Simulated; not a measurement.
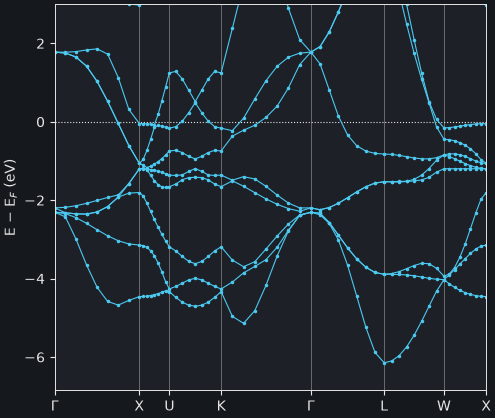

Band structure. Energies are counted from the Fermi level. The path runs straight from each named point to the next.

### Which of these calculations gave it?
A. SbRh, space group Fm-3m, 2 atoms in the cell; PBE
B. NaI, space group F-43m, 2 atoms in the cell; PBE+SOC
C. Ti, space group Pm-3m, 1 atom in the cell; PBE

A. A metal: 3 bands cross the Fermi level along this path. A face-centred cubic lattice: the path Γ–X–U–K–Γ–L–W–X runs through the special points of its Brillouin zone.

Level of theory: DFT, PBE, PAW with the program's default frozen-core files, scalar-relativistic, no spin polarisation, 12×12×12 k mesh, 420 eV cutoff, Fermi-Dirac smearing of 0.08 eV.

Run times: 3 timed runs behind this took 2.1 to 29 s of wall time each, on one thread (processor not recorded). The program was a development build.
